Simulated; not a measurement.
# Al27Sc21N48: single-point calculation (part 2 of 2)

The same run, continued: Al27Sc21N48 (96 atoms in the cell); DFT, HSE06, PAW, plane waves; cutoff 420 eV, 1×1×1 k-mesh, Fermi–Dirac smearing of 0.01 eV. The structure was built on a prototype by a generator; it need not be a known phase.

```
hybrid outer 2: dexx = +1.893e-5 eV, tail = 5.36e-8 eV, Δε = 3.91e-3 eV (about 5.15e-5 eV left of the loop's levels), ΔF = 1.00e-2 eV/Å (tail 5.79e-4)
NSCF: frozen V_eff on 1 k-points
hybrid SCF converged: 2 outer / 15 inner (+4 warm-up), last move |dexx| = 1.89e-5 eV, tail = 5.36e-8 eV
Stability not checked: this state was not tested for a lower state beside it, because the functional holds exact exchange (a hybrid, or Hartree-Fock), whose exchange loop this test does not read (fock_operator; see scf.lower_state_search)
Free energy (F): -77952.173663 eV
Harris-Foulkes:  -77952.173663 eV  (|F-HF|=4.89e-9)
Internal energy: -77952.173663 eV  (E = F + TS)
E sigma→0 (E₀):  -77952.173663 eV
Fermi energy:    9.713712 eV
--- Per-component energies (eV) ---
  E_band       = -3507.391133
  E_kinetic    = 12626.065893
  E_local      = -30727.279534  (includes V_loc(G=0)·N_el)
  E_nonlocal   = 4041.203191
  E_hartree    = 11117.890101
  E_xc         = -5050.941597
  E_vxc        = -5845.122154  (∫ρ·V_xc dr)
  E_exx        = -1481.416568  (= α·E_x^exact, valence–valence)
  E_paw        = -38511.176836  (= ΣΔE_a)
  E_vpaw       = -2875.208545  (= ΣTr[D̂ρ^β])
  E_aug_tail   = 0.004870  (compensation charges beyond the density's cutoff)
  E_ewald      = -29960.834876
  E_core_change = -5.688311  (= ΣΔE_core)
  E_smearing   = -0.000000  (= −TS)
  E_closure    = 0.000003  (closes the sum)
  Σ components = -77952.173663   (vs F -77952.173663, Δ=0.00e0)
--- Forces (eV/Å), atoms counted from 1 ---
  atom   1  Al     0.05696399     0.00338069     0.10777801
  atom   2  Al    -0.04073768    -0.00117354     0.12841542
  atom   3  Al     0.10844290     0.02856806     0.01015268
  atom   4  Al    -0.01973694    -0.01250544     0.01240892
  atom   5  Al    -0.08241017     0.00266700     0.11309424
  atom   6  Al    -0.00880990    -0.00434947     0.05816008
  atom   7  Al    -0.10114634     0.13482744     0.10779800
  atom   8  Al    -0.11284298    -0.00226356     0.11452577
  atom   9  Al    -0.01329849    -0.05035987    -0.07902585
  atom  10  Al    -0.07154419     0.01337124     0.00023367
  atom  11  Al    -0.02409314     0.06085829     0.04957580
  atom  12  Al    -0.03954382     0.04269124     0.16299579
  atom  13  Al     0.00968868     0.05336691     0.11138370
  atom  14  Al    -0.04288858    -0.04142335    -0.03818110
  atom  15  Al    -0.00743699    -0.08708958    -0.05859947
  atom  16  Al    -0.07356312     0.08466062     0.02497415
  atom  17  Al     0.04781845    -0.00771401    -0.03858493
  atom  18  Al     0.03295279    -0.04529000    -0.08903846
  atom  19  Al     0.09638179    -0.00155578     0.04253171
  atom  20  Al     0.02642361    -0.07848800    -0.01392745
  atom  21  Al    -0.04782843     0.02197850    -0.04647265
  atom  22  Al    -0.01796870     0.03394763    -0.02683027
  atom  23  Al     0.03066718    -0.05632358    -0.02330539
  atom  24  Al     0.15234948     0.06596676    -0.05649429
  atom  25  Al     0.04844084    -0.01030639    -0.00184620
  atom  26  Al     0.11416396    -0.11706317     0.05382471
  atom  27  Al     0.00533545     0.03244742     0.09316286
  atom  28  Sc     0.06542672    -0.02758673     0.19587875
  atom  29  Sc    -0.06828349     0.10114973    -0.03698264
  atom  30  Sc     0.11016184    -0.00092691     0.14703831
  atom  31  Sc    -0.15945664     0.06135812     0.10755724
  atom  32  Sc     0.07759001    -0.08441211     0.19429901
  atom  33  Sc    -0.03265745     0.06678822     0.01071298
  atom  34  Sc    -0.12681025     0.04247194     0.28383987
  atom  35  Sc     0.08379116     0.01907685    -0.12106443
  atom  36  Sc     0.02378594    -0.12526562     0.03921662
  atom  37  Sc     0.07748563    -0.01263086     0.16146533
  atom  38  Sc     0.05742985     0.02546360     0.09214082
  atom  39  Sc     0.21916718    -0.12908133    -0.08353329
  atom  40  Sc    -0.15647451    -0.12033060     0.06057284
  atom  41  Sc    -0.06972049    -0.01058723    -0.02198258
  atom  42  Sc    -0.30037789    -0.08096561    -0.00218331
  atom  43  Sc     0.04197428    -0.01331168     0.06243869
  atom  44  Sc    -0.06629908    -0.07452021     0.03337440
  atom  45  Sc    -0.04738320    -0.01692724     0.04989307
  atom  46  Sc    -0.11325616     0.12980339    -0.11253965
  atom  47  Sc     0.12900501    -0.12005697     0.01174953
  atom  48  Sc    -0.00018908     0.03968273     0.11354731
  atom  49  N     -0.02486740    -0.02015537     0.01310702
  atom  50  N     -0.01608289     0.01917661    -0.02057159
  atom  51  N     -0.05416597     0.00582307    -0.13874569
  atom  52  N     -0.04173491     0.06104341     0.01779580
  atom  53  N      0.04519817    -0.08563703     0.05091375
  atom  54  N      0.16574441     0.01495787    -0.09326399
  atom  55  N     -0.05561293    -0.06568819    -0.08698520
  atom  56  N     -0.03455355     0.00812797     0.08367160
  atom  57  N      0.04803496    -0.05526365    -0.11036970
  atom  58  N      0.02932634    -0.03816766    -0.06049396
  atom  59  N     -0.04441293    -0.00400759     0.00085903
  atom  60  N     -0.04906102    -0.05960510    -0.11500599
  atom  61  N      0.01940690     0.00314901     0.02103758
  atom  62  N      0.02580516    -0.01642861    -0.07371639
  atom  63  N     -0.05513553     0.04239740    -0.10695602
  atom  64  N     -0.00264928     0.00415446     0.10692650
  atom  65  N     -0.03004003     0.01323675    -0.03564369
  atom  66  N     -0.04049165    -0.02756902     0.01326960
  atom  67  N      0.08001182    -0.07608701     0.03402062
  atom  68  N      0.03435530    -0.03342677    -0.08121924
  atom  69  N     -0.00213905    -0.07629513    -0.17174800
  atom  70  N      0.01860609     0.01676621    -0.00301634
  atom  71  N      0.11854345    -0.03644731    -0.14388818
  atom  72  N      0.05347705    -0.07997881    -0.11405525
  atom  73  N      0.09591237     0.10408423    -0.10843733
  atom  74  N      0.10879872     0.05282870    -0.09281617
  atom  75  N      0.03626326     0.06279190    -0.09651827
  atom  76  N     -0.00408245     0.01366475    -0.03096108
  atom  77  N     -0.07924893     0.07675949     0.03516309
  atom  78  N     -0.00198282     0.00991574    -0.00595870
  atom  79  N     -0.00633177    -0.00566651    -0.07386785
  atom  80  N      0.01557638    -0.12941722    -0.11331513
  atom  81  N      0.03807817    -0.02455022     0.01842912
  atom  82  N     -0.04517180     0.05831755     0.03747374
  atom  83  N     -0.15567755     0.07328045    -0.12719819
  atom  84  N     -0.04020829     0.08813903    -0.09595559
  atom  85  N      0.10037908     0.01839549    -0.07359392
  atom  86  N     -0.00124492    -0.01383161     0.06412518
  atom  87  N     -0.02743022     0.05227511     0.05023487
  atom  88  N      0.12219307    -0.11150006    -0.01920383
  atom  89  N     -0.03592700    -0.00861057     0.00349480
  atom  90  N     -0.06834804     0.08183919    -0.07460016
  atom  91  N     -0.02256446     0.02803923    -0.02035950
  atom  92  N      0.00685599     0.19037636    -0.04148822
  atom  93  N     -0.01477703     0.03202887    -0.12740794
  atom  94  N     -0.00182503    -0.00203744    -0.11506770
  atom  95  N      0.08320190    -0.08915436     0.06138481
  atom  96  N     -0.06065638     0.19629695     0.05665391
  max |Σ_I F_I| component: 3.58e-4 eV/Å
--- Band table (eV) ---
  k-point 0: bands = ["-43.5232", "-43.5140", "-43.4295", "-43.4241", "-43.3866", "-43.3409", "-43.2502", "-43.1720", "-43.1418", "-43.1349", ... 162 levels left out ..., "4.1982", "4.2982", "4.3476", "4.3903", "4.4927", "4.5195", "4.5873", "4.6570", "4.6644", "4.7262", "4.7779", "4.7999", "4.8435", "4.8650", "4.8973", "4.9456", "5.0211", "5.0534", "5.1078", "5.1339", "5.1510", "5.1760", "5.1898", "5.2524", "5.2877", "5.3185", "5.3337", "5.3703", "5.4191",
      "5.4311", "5.4593", "5.4870", "5.5428", "5.5743", "5.6415", "5.6493", "5.6861", "5.7165", "5.7372", "5.7496", "5.7885", "5.8288", "5.8307", "5.8627", "5.8764", "5.9189", "5.9269", "5.9552", "5.9823", "6.0178", "6.0323", "6.0529", "6.0858", "6.1038", "6.1296", "6.1380", "6.1745", "6.1924", "6.2063", "6.2264", "6.2314", "6.2379", "6.2741", "6.3114", "6.3151", "6.3476", "6.3680", "6.4134", "6.4222",
      "6.4521", "6.4719", "6.4759", "6.5187", "6.5422", "6.5615", "6.5845", "6.6030", "6.6376", "6.6644", "6.6783", "6.6910", "6.7212", "6.7436", "6.7859", "6.7902", "6.8074", "6.8335", "6.8500", "6.8730", "6.9223", "6.9371", "6.9567", "6.9845", "7.0090", "7.0503", "7.0623", "7.1348", "7.1509", "7.1986", "7.2351", "7.2413", "7.3033", "7.3726", "7.6854", "11.7420", "11.8955", "11.9592", "12.0566", "12.3465",
      "12.3793", "12.4434", "12.5059", "12.5836", "12.6768", "12.7001", "12.7253", "12.7535", "12.7833", "12.8761", "12.9028", "12.9153", "12.9986", "13.0483", "13.0967", "13.1662", "13.2456", "13.2800", "13.3030", "13.3262", "13.4480", "13.4719", "13.5107", "13.5246", "13.5571", "13.6311", "13.6777", "13.7309", "13.8150", "13.8284", "13.8676", "13.8852", "13.9131", "13.9874", "14.0045", "14.0339", "14.0661", "14.0944", "14.1480", "14.1550",
      "14.2002", "14.2178", "14.2899", "14.3275", "14.3412", "14.3697", "14.4059", "14.4382", "14.4507", "14.4770", "14.4942", "14.5734", "14.5947", "14.6229", "14.6670", "14.7006", "14.7440", "14.7749", "14.7980", "14.8440", "14.8818", "14.9059", "14.9432", "14.9949", "15.0120", "15.0293", "15.1212", "15.1342", "15.1615", "15.2338", "15.2894", "15.3085", "15.3449", "15.3785", "15.4189", "15.4625", "15.5192", "15.5235", "15.5558", "15.6472",
      "15.6851", "15.7271", "15.7528", "15.7621", "15.7950", "15.8243", "15.8789", "15.9222", "15.9415", "15.9497", "16.0105"]
--- Löwdin populations: 96 sites ---
  site symbol       q [e]
     0     Al      1.9435
     1     Al      1.9452
     2     Al      1.9835
     3     Al      1.9776
     4     Al      1.9564
     5     Al      1.9693
     6     Al      1.9610
     7     Al      1.9568
     8     Al      1.9677
     9     Al      2.0052
    10     Al      2.0061
    11     Al      2.0000
    12     Al      2.0158
    13     Al      1.9294
    14     Al      1.9436
    15     Al      1.9283
    16     Al      1.9952
    17     Al      1.9874
    18     Al      1.9866
    19     Al      1.9783
    20     Al      2.0367
    21     Al      1.9271
    22     Al      1.9977
    23     Al      1.9960
    24     Al      2.0078
    25     Al      2.0027
    26     Al      1.9571
    27     Sc      9.8903
    28     Sc      9.8788
    29     Sc      9.8048
    30     Sc      9.8419
    31     Sc      9.8785
    32     Sc      9.8299
    33     Sc      9.8492
    34     Sc      9.9102
    35     Sc      9.8828
    36     Sc      9.7819
    37     Sc      9.8173
    38     Sc      9.8833
    39     Sc      9.8456
    40     Sc      9.8409
    41     Sc      9.9126
    42     Sc      9.8834
    43     Sc      9.9140
    44     Sc      9.8290
    45     Sc      9.9142
    46     Sc      9.8604
    47     Sc      9.8630
    48      N      6.0472
    49      N      5.9356
    50      N      6.0451
    51      N      6.0686
    52      N      5.9914
    53      N      6.0014
    54      N      6.0388
    55      N      5.9905
    56      N      5.9921
    57      N      5.9536
    58      N      5.9891
    59      N      5.9951
    60      N      5.9391
    61      N      5.9884
    62      N      6.0475
    63      N      6.0296
    64      N      6.0345
    65      N      5.9567
    66      N      5.9981
    67      N      5.9926
    68      N      5.9238
    69      N      6.0101
    70      N      6.0581
    71      N      5.9778
    72      N      5.9855
    73      N      6.0594
    74      N      6.0001
    75      N      5.9982
    76      N      5.9379
    77      N      6.0358
    78      N      6.0741
    79      N      6.0034
    80      N      6.0304
    81      N      5.9813
    82      N      5.9960
    83      N      6.0554
    84      N      6.0111
    85      N      6.0249
    86      N      5.9693
    87      N      6.0133
    88      N      6.0315
    89      N      5.8697
    90      N      5.9546
    91      N      6.0307
    92      N      5.9885
    93      N      6.0348
    94      N      6.0210
    95      N      6.0105
  spilling = 0.006166 (of n_electrons = 552.000000)
```

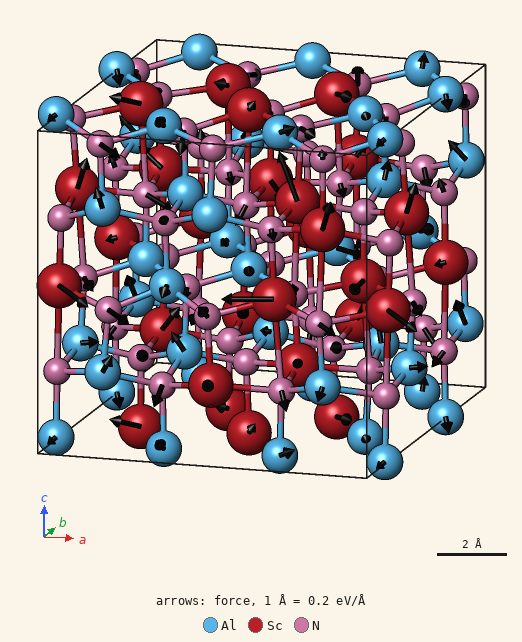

Figure 1. Forces on the atoms as black arrows (ball-and-stick view of the cell of the calculation, seen slightly off an axis); the smallest are left out. The largest act on Sc34, Sc42 (0.31 eV/Å); Sc39 (0.27 eV/Å); Sc32 (0.23 eV/Å); N83, N96 (0.21 eV/Å), among others. Atoms are counted from 1 in the order of the input and aren't labelled in the picture. 

## Summary

```tsv
quantity	value
outcome	converged
space group (tolerance 0.01 Å)	P1 (1)
electrons treated	552
free energy	−77952.1737 eV
Fermi energy	9.714 eV
largest force (length of the vector)	0.314 eV/Å
hardware	7 threads of Arm Neoverse-V2, shared host
wall time	7.2 min (CPU time 47 min)
peak memory	7.7 GiB
```

## Notes

The k-point mesh may be coarse for a cell of this size, so the results may not be converged.
